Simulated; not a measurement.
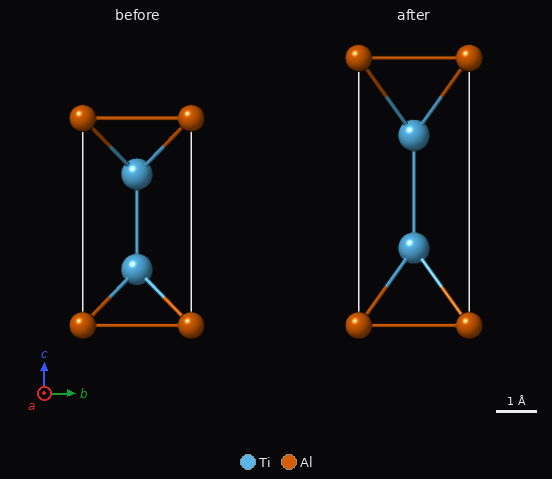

The structure of solid Ti$_{2}$Al (a generated structure, set up in P4/mmm) (coarse preliminary run) before (left) and after (right) a relaxation, at one scale.

Style: ball-and-stick. Shown: the cell of the calculation, along the a axis.

Level of theory: DFT PBE, scalar-relativistic, plane waves, PAW. Set-up: plane-wave cutoff 420 eV; k-point mesh 6 × 6 × 4; occupations gaussian; smearing width 0.1 eV; no spin polarisation; cell and atoms relaxed; force threshold 0.04 eV/Å; at most 70 steps.

### Describe what moved and what it gained.

The largest moves relative to the cell, 0.13 Å, are those of Ti atoms. Al stays in place. The volume changes by +33.9 %, with a = b 2.735 → 2.786 Å (+1.9 %), c 5.226 → 6.744 Å (+29.1 %). Among the contacts that change: Ti–Ti 2.822 → 3.896 Å, Ti–Ti 2.404 → 2.848 Å, Al–Ti 2.394 → 2.771 Å, Ti–Ti 2.735 → 2.786 Å. The space group stays P4/mmm (No. 123). The energy falls by 1002 meV per atom in 8 accepted moves (10 points after the start). The largest force component goes from 3.6 to 0.027 eV/Å. Pressure: 59.61 GPa at the start and −0.08 GPa at the end. At 2 points the geometry stayed and the basis and grid were re-selected for the new cell (energy shift of 37.0 meV per atom at most each time). Cost: 41 s on 1 thread of Intel(R) Xeon(R) Processor @ 2.50GHz (Skylake/Cascade Lake) (shared host), peak memory 0.37 GiB.

Limits of the set-up: the k-point mesh may be coarse for a cell with partly filled bands.
